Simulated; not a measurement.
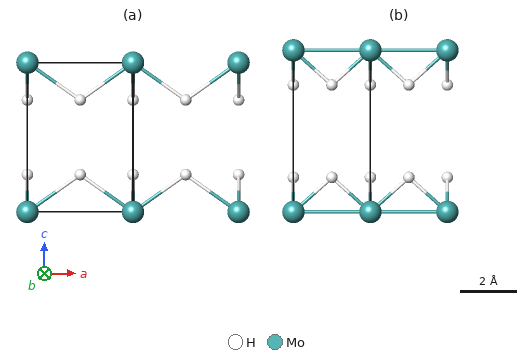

The structure of solid MoH4 (a generated structure, set up in P4/mmm) (coarse preliminary run) before (left) and after (right) a relaxation, at one scale.

The picture is a ball-and-stick view of the cell of the calculation, repeated 2 × 1 × 1 with one cell outlined, seen along the b axis.

Level of theory: DFT PBE, scalar-relativistic, plane waves, PAW. Set-up: plane-wave cutoff 420 eV; k-point mesh 4 × 4 × 4; occupations gaussian; smearing width 0.1 eV; no spin polarisation; cell and atoms relaxed; force threshold 0.04 eV/Å; at most 70 steps.

**What changed between the two?**

The largest moves relative to the cell, 0.21 Å, are those of H atoms. Mo stays in place. The drawn cell changes as follows: a = b 3.831 → 2.793 Å (−27.1 %), c 5.418 → 5.864 Å (+8.2 %); the volume changes by −42.5 %. Near-neighbour distances that change, for instance: Mo–Mo 3.831 → 2.793 Å, H–Mo 2.346 → 1.877 Å. The space group stays P4/mmm (No. 123). The energy falls by 1121 meV per atom in 11 accepted moves (12 points after the start). Largest force component: 1.4 eV/Å at the start, 0.0051 eV/Å at the end. The pressure goes from −21.49 to −0.15 GPa. At 1 point the geometry stayed and the basis and grid were re-selected for the new cell (energy shift of 1.3 meV per atom at most each time).

Limits of the set-up: the k-point mesh may be coarse for a cell with partly filled bands.

The PBE cell relaxation behind this (5 atoms in its input) took 12 s of wall time on one thread of Intel Xeon Platinum 8488C (Sapphire Rapids), with a peak memory of 0.36 GiB. Command: `dft run input.yaml --threads 1 --pin off --max-ram 2048MiB --backend cpu --events-out ev --progress --plain --runs-dir out`. The host was shared, and the program was a development build.
